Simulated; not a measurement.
# Mending a single-point calculation on Bi

System: Bi (1 atom in the cell).
Method of run 1: DFT, LDA, plane waves, PAW, Ueff = 20 eV on Bi p, no spin polarisation.

Some settings of this run were made unusual or wrong on purpose. Text and figures count atoms from 1; the logs count them from 0 in places.

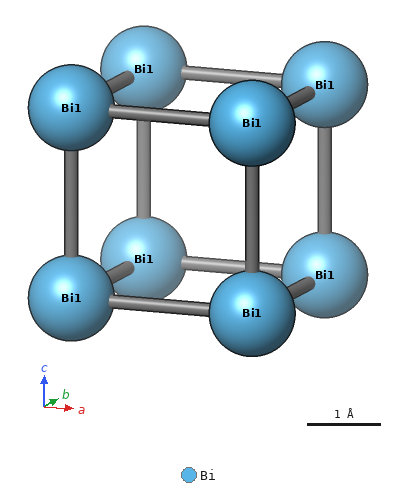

The input geometry (ball-and-stick view of the cell of the calculation, seen slightly off an axis; atoms are numbered from 1 in the order of the input). An atom can appear more than once, as a periodic image.

**The input, run 1**
```yaml
crystal:
  lattice:
    - [2.6968645676, 0.0, 0.0]
    - [0.0, 2.6968645676, 0.0]
    - [0.0, 0.0, 2.6968645676]
  atoms:
    - { symbol: Bi, position: [0.0, 0.0, 0.0] }
kpoints:
  mp_grid: { grid: [12, 12, 12] }
scf:
  occupations: { method: fermi_dirac, width: 0.05 }
  max_iter: 50
hamiltonian:
  xc: lda
  pseudopotentials: { kind: paw }
  hubbard: { sites: [{ species: Bi, l: p, u_eff: 20.0 }] }
output:
  forces: true
  stress: true
  eigenvalues: true
  populations: true
```

Launched with:
```bash
dft run input.yaml --threads 1 --pin off --max-ram 2048MiB --backend cpu --events-out ev --progress --plain --runs-dir out
```

Hardware: 1 thread of Arm Neoverse V1, 112 GiB of memory available, shared host.

**Output, shortened to warnings, some set-up lines, iterations and results (run 1)**
```
Basis set: ecut = 420 eV, 389 PW (Γ)
Symmetry: 48 space group operations
k-points: 84 of 1728
Initial density: superposition of atomic densities (chi_scale 0.1, normalization cell)
[...]
SCF iter   1: F=—  HF=-12068.487526 eV  |F-HF|=—  |Δ(HF+E_count)|=         —  Δρ=2.52e-2  dr2=8.85e-2  ethr=5.68e-4  ⟨swp⟩=1.0  Hψ=8034  notcnv=0
SCF iter   2: F=—  HF=-12068.550894 eV  |F-HF|=—  |Δ(HF+E_count)|=   6.34e-2  Δρ=1.60e-2  dr2=3.68e-2  ethr=5.68e-4  ⟨swp⟩=2.0  Hψ=1319  notcnv=0
SCF iter   3: F=—  HF=-12068.584094 eV  |F-HF|=—  |Δ(HF+E_count)|=   3.32e-2  Δρ=1.60e-3  dr2=2.35e-4  ethr=2.46e-4  ⟨swp⟩=3.1  Hψ=2187  notcnv=0  defer=12
SCF iter   4: F=—  HF=-12068.584261 eV  |F-HF|=—  |Δ(HF+E_count)|=   1.67e-4  Δρ=1.84e-4  dr2=6.18e-6  ethr=1.57e-6  ⟨swp⟩=2.1  Hψ=1652  notcnv=0  defer=12
SCF iter   5: F=—  HF=-12068.584252 eV  |F-HF|=—  |Δ(HF+E_count)|=   9.29e-6  Δρ=6.91e-5  dr2=7.94e-7  ethr=4.12e-8  ⟨swp⟩=2.0  Hψ=1622  notcnv=0  defer=12
SCF iter   6: F=-12068.584251 eV  HF=-12068.584251 eV  |F-HF|=2.39e-8  |Δ(HF+E_count)|=   4.13e-7  Δρ=1.22e-5  dr2=2.44e-8  ethr=6.67e-10  ⟨swp⟩=4.9  Hψ=4810  notcnv=0
SCF 1 converged in 6 iterations: F = -12068.584251 eV  dr2 = 2.44e-8
SCF converged after 6 iterations
Free energy (F): -12068.584251 eV
Harris-Foulkes:  -12068.584251 eV  (|F-HF|=2.39e-8)
Internal energy: -12068.580994 eV  (E = F + TS)
E sigma→0 (E₀):  -12068.582623 eV
Entropy (-TS):   -0.003257 eV (-3.257 meV/atom)
Fermi energy:    20.558304 eV
--- Per-component energies (eV) ---
  E_band       = 34.559430
  E_kinetic    = 317.591522
  E_local      = -1099.943666  (includes V_loc(G=0)·N_el)
  E_nonlocal   = 564.614604
  E_hartree    = 348.162799
  E_xc         = -156.306260
  E_vxc        = -152.222047  (∫ρ·V_xc dr)
  E_hubbard    = 14.829968  (on-site DFT+U / exact-exchange correction)
  E_vhub       = -3.534081  (the Hubbard potential's part of the band-sum identity)
  E_paw        = -10353.208814  (= ΣΔE_a)
  E_vpaw       = -288.277774  (= ΣTr[D̂ρ^β])
  E_aug_tail   = -0.000513  (compensation charges beyond the density's cutoff)
  E_ewald      = -1704.315749
  E_core_change = -0.004885  (= ΣΔE_core)
  E_smearing   = -0.003257  (= −TS)
  E_closure    = -0.000000  (closes the sum)
  Σ components = -12068.584251   (vs F -12068.584251, Δ=0.00e0)
--- Forces (eV/Å), atoms counted from 1 ---
  atom   1  Bi     0.00000000    -0.00000000     0.00000000
  max |Σ_I F_I| component: 1.64e-32 eV/Å
--- Stress (GPa, compression-positive) ---
       91.623576       0.000000       0.000000
        0.000000      91.623576       0.000000
        0.000000       0.000000      91.623576
  P = ⅓ Tr σ = 91.6236 GPa (916.236 kbar)
Occupation matrices written to [file]
--- Löwdin populations: 1 site ---
  site symbol       q [e]
     0     Bi     14.9356
  spilling = 0.004291 (of n_electrons = 15.000000)
```

What should be changed in this input?

This input holds a deliberate fault: an enormous or negative U (`hamiltonian.hubbard`). Such a U lies far outside the physical range. The program still converged; that alone doesn't make its numbers results for the intended system.

A run of the same system that converges differs from this input as follows (lines with − go, lines with + come):
```diff
-  max_iter: 50
-  hubbard: { sites: [{ species: Bi, l: p, u_eff: 20.0 }] }
```

**Output, shortened to warnings, some set-up lines, iterations and results (run 2)**
```
Basis set: ecut = 420 eV, 389 PW (Γ)
Symmetry: 48 space group operations
k-points: 84 of 1728
Initial density: superposition of atomic densities (neutral atoms: chi_scale 0, normalization atom), corrected by the library's trained network
[...]
SCF iter   1: F=—  HF=-12083.445409 eV  |F-HF|=—  |Δ(HF+E_count)|=         —  Δρ=5.67e-3  dr2=2.47e-3  ethr=1.77e-3  ⟨swp⟩=5.9  Hψ=6428  notcnv=0
SCF iter   2: F=—  HF=-12083.444367 eV  |F-HF|=—  |Δ(HF+E_count)|=   1.04e-3  Δρ=3.71e-3  dr2=1.13e-3  ethr=1.65e-5  ⟨swp⟩=2.4  Hψ=2123  notcnv=0  defer=1
SCF iter   3: F=—  HF=-12083.444059 eV  |F-HF|=—  |Δ(HF+E_count)|=   3.08e-4  Δρ=1.40e-3  dr2=2.34e-4  ethr=7.56e-6  ⟨swp⟩=2.0  Hψ=1567  notcnv=0  defer=1
SCF iter   4: F=—  HF=-12083.443965 eV  |F-HF|=—  |Δ(HF+E_count)|=   9.40e-5  Δρ=4.39e-4  dr2=2.24e-5  ethr=1.56e-6  ⟨swp⟩=2.6  Hψ=1623  notcnv=0  defer=1
SCF iter   5: F=—  HF=-12083.443962 eV  |F-HF|=—  |Δ(HF+E_count)|=   3.19e-6  Δρ=3.05e-5  dr2=1.22e-7  ethr=1.49e-7  ⟨swp⟩=2.0  Hψ=1535  notcnv=0  defer=1
SCF iter   6: F=-12083.443962 eV  HF=-12083.443962 eV  |F-HF|=3.78e-10  |Δ(HF+E_count)|=   5.01e-8  Δρ=3.23e-6  dr2=6.93e-10  ethr=6.67e-10  ⟨swp⟩=7.5  Hψ=5078  notcnv=0
SCF 1 converged in 6 iterations: F = -12083.443962 eV  dr2 = 6.93e-10
SCF converged after 6 iterations
Free energy (F): -12083.443962 eV
Harris-Foulkes:  -12083.443962 eV  (|F-HF|=3.78e-10)
Internal energy: -12083.439896 eV  (E = F + TS)
E sigma→0 (E₀):  -12083.441929 eV
Entropy (-TS):   -0.004066 eV (-4.066 meV/atom)
Fermi energy:    21.433566 eV
--- Per-component energies (eV) ---
  E_band       = 38.435580
  E_kinetic    = 317.818346
  E_local      = -1100.504786  (includes V_loc(G=0)·N_el)
  E_nonlocal   = 564.625485
  E_hartree    = 348.453786
  E_xc         = -156.935663
  E_vxc        = -152.956941  (∫ρ·V_xc dr)
  E_paw        = -10352.575920  (= ΣΔE_a)
  E_vpaw       = -287.454100  (= ΣTr[D̂ρ^β])
  E_aug_tail   = -0.000510  (compensation charges beyond the density's cutoff)
  E_ewald      = -1704.315749
  E_core_change = -0.004885  (= ΣΔE_core)
  E_smearing   = -0.004066  (= −TS)
  E_closure    = 0.000000  (closes the sum)
  Σ components = -12083.443962   (vs F -12083.443962, Δ=0.00e0)
--- Forces (eV/Å), atoms counted from 1 ---
  atom   1  Bi    -0.00000000    -0.00000000    -0.00000000
  max |Σ_I F_I| component: 1.73e-31 eV/Å
--- Stress (GPa, compression-positive) ---
       94.758495       0.000000       0.000000
        0.000000      94.758495       0.000000
        0.000000       0.000000      94.758495
  P = ⅓ Tr σ = 94.7585 GPa (947.585 kbar)
--- Löwdin populations: 1 site ---
  site symbol       q [e]
     0     Bi     14.9264
  spilling = 0.004909 (of n_electrons = 15.000000)
```

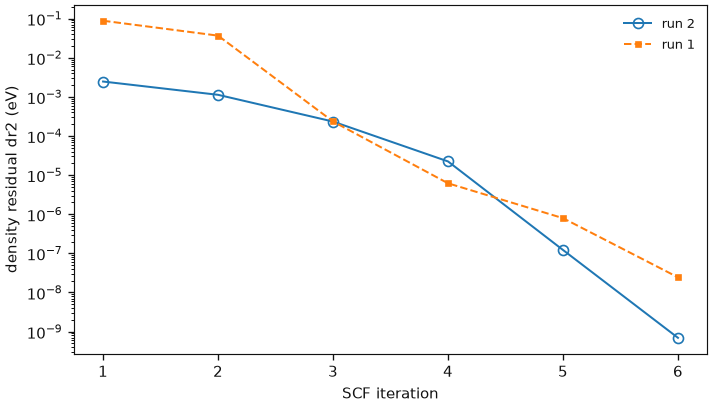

Convergence of the two runs: density residual dr2 against the SCF iteration. Run 2 takes 6 iterations in all, and run 1 takes 6.

**The two runs side by side**

```tsv
quantity	run 1	run 2
outcome	converged	converged
free energy per atom (eV)	−12068.5843	−12083.4440
energy per atom, smearing taken to zero (eV)	−12068.5826	−12083.4419
pressure (GPa)	91.62	94.76
largest force (eV/Å)	0.000	0.000
SCF iterations	6	6
irreducible k-points	84	84
plane waves at Γ	389	389
wall time (shared host)	3.2 s	2.1 s
```

The total energies belong to different models, so their difference says nothing on which is more stable or more accurate. The pressure goes from 91.62 to 94.76 GPa. The number of SCF iterations is the same. On the same kind of shared host run 2 took about 0.65 times as long.

Notes on run 2: Spin–orbit coupling is left out, which matters for Bi. The cell is under a pressure of 95 GPa at this level, so it is not at its volume of zero pressure.
